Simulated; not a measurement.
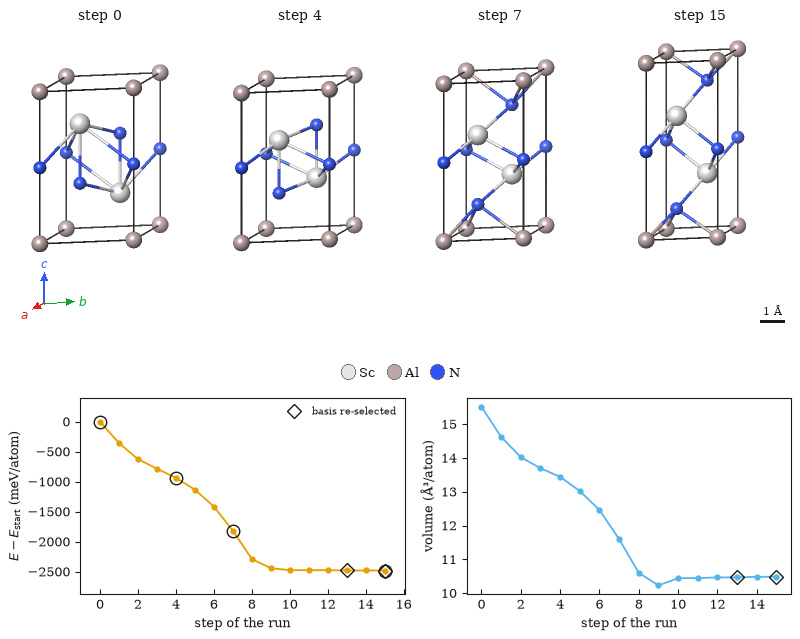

Frames of a relaxation of solid Sc2AlN3 (a generated structure, set up in P-3m1) (coarse preliminary run), marked on the history of the run. The picture is a ball-and-stick view of the cell of the calculation, seen slightly off an axis.

Method: DFT PBE, scalar-relativistic, plane waves, PAW.

Input file:
```yaml
crystal:
  lattice:
    - [4.07110362, 0.0, 0.0]
    - [-2.03555181, 3.52567916, 0.0]
    - [0.0, 0.0, 6.48540151]
  atoms:
    - { symbol: Sc, position: [0.33333333, 0.66666667, 0.25218999] }
    - { symbol: Sc, position: [0.66666667, 0.33333333, 0.74781001] }
    - { symbol: Al, position: [0.0, 0.0, 0.0] }
    - { symbol: "N", position: [0.33333333, 0.66666667, 0.64399999] }
    - { symbol: "N", position: [0.66666667, 0.33333333, 0.35600001] }
    - { symbol: "N", position: [0.0, 0.0, 0.5] }
basis:
  ecutwfc: 420
kpoints:
  mp_grid: { grid: [6, 6, 4] }
hamiltonian:
  xc: pbe
scf:
  occupations: { method: gaussian, width: 0.1 }
  lower_state_search: "off"
output:
  forces: true
  stress: true
  eigenvalues: true
relax:
  adjacent_minimum: "off"
  f_tol: 0.04
  max_steps: 70
  cell: { stress_tol: 0.4 }
```

Launched with:
```bash
dft run input.yaml --threads 1 --pin off --max-ram 2560MiB --backend cpu --events-out ev --progress --plain --runs-dir out
```

> Describe the path.

Over 13 accepted moves (15 points after the start) the energy falls by 2481 meV per atom. Largest force component: 4.1 eV/Å at the start, 0.0091 eV/Å at the end. Pressure: −15.26 GPa at the start and −0.04 GPa at the end. The SCF was repeated twice at an unchanged geometry on a basis and grid sized afresh for the cell, which shifted the energy by 5.1 meV per atom at most. The largest moves relative to the cell, 1.55 Å, are those of N4 and N5. N4 goes along +c. Largest moves by element: N 1.55 Å, Sc 0.55 Å. Al stays in place. Cell: a = b 4.071 → 3.103 Å (−23.8 %), c 6.485 → 7.544 Å (+16.3 %). Volume −32.4 %. Near-neighbour distances that change, for instance: Sc1–N4 2.541 → 3.958 Å, Al3–N4 3.295 → 2.121 Å, Sc1–Sc1 4.071 → 3.103 Å, Sc1–Sc2 3.982 → 3.192 Å. New near contacts form: Al3–N4 (3.29 → 2.12 Å), Al3–N5 (3.29 → 2.12 Å). Near contacts open: Sc1–N4 (2.54 → 3.96 Å), Sc2–N5 (2.54 → 3.96 Å). Bond angles that change, for instance: N5–Sc1–N6 129.7° → 179.9°, N5–Sc1–N6 56.5° → 91.6°, Sc1–N5–Sc1 112.7° → 88.5°. The space group stays P-3m1 (No. 164). The run took 55 s on 1 thread of Arm Neoverse V2 (shared host), peak memory 0.38 GiB. Energy changes below include the shifts from bases selected anew. From step 0 to 4: Sc atoms move most (0.66 Å), volume −13.4 %, energy −937 meV per atom. From step 4 to 7: N atoms move most (0.61 Å), volume −13.7 %, energy −879 meV per atom. From step 7 to 15: N atoms move most (0.38 Å), volume −9.6 %, energy −665 meV per atom.

Limits of the set-up: without a dispersion correction the spacing of layers or molecules that only dispersion holds together is unreliable.
